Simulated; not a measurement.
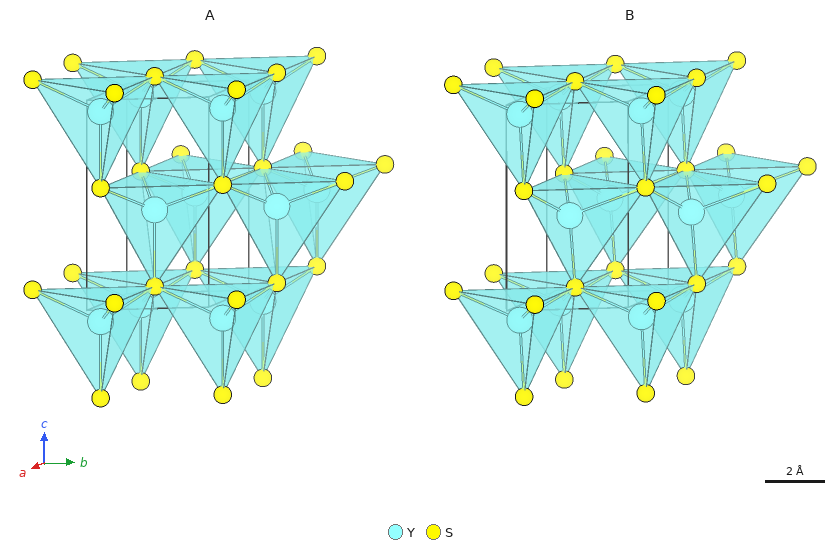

Two geometries of crystalline YS (built on the wurtzite type): one is the relaxed structure, the other was perturbed away from it. A polyhedral model of the cell of the calculation, repeated 2 × 2 × 1 with one cell outlined, seen slightly off an axis.

Method: DFT PBE, scalar-relativistic, plane waves, PAW. Set-up: plane-wave cutoff 420 eV; k-point mesh 10 × 10 × 6; occupations gaussian; smearing width 0.05 eV; no spin polarisation.

Which one is perturbed?

Structure B is the perturbed one. The cell is strained by +1.2 % roughly along [3 1 0], −0.5 % along [1 3 0], −2.0 % roughly along c (volume −1.3 %) and atoms are displaced by up to 0.18 Å (root mean square over those that move 0.14 Å) relative to the cell. No relaxation follows. The energy rises by 98.5 meV per atom. The pressure goes from 0.0 to 2.6 GPa. The principal stresses (compression positive) are 7.7 GPa roughly along [1 −1 1], 0.8 GPa along [3 −1 −2], −0.6 GPa roughly along [1 1 0]. The largest forces, 2.1 eV/Å, act on Y and S. The forces mostly point back along the displacements (cosine −0.83). Both are metals. Near-neighbour distances before and after: S–Y 2.655 → 2.426 to 2.888 Å. The space group (tolerance 0.01 Å) goes from P6_3mc (No. 186) to P1 (No. 1).

Wall time of the runs with 4 atoms in the input: PBE single point, 28 s; PBE cell relaxation, 55 s. They ran on 2 threads of Arm Neoverse V2. Launch command: `dft run input.yaml --threads 2 --pin off --max-ram 2662MiB --backend cpu --events-out ev --progress --plain --runs-dir out`. The times give a sense of scale, and aren't a controlled comparison. The hosts were shared, so the times are rough. The program was a development build.
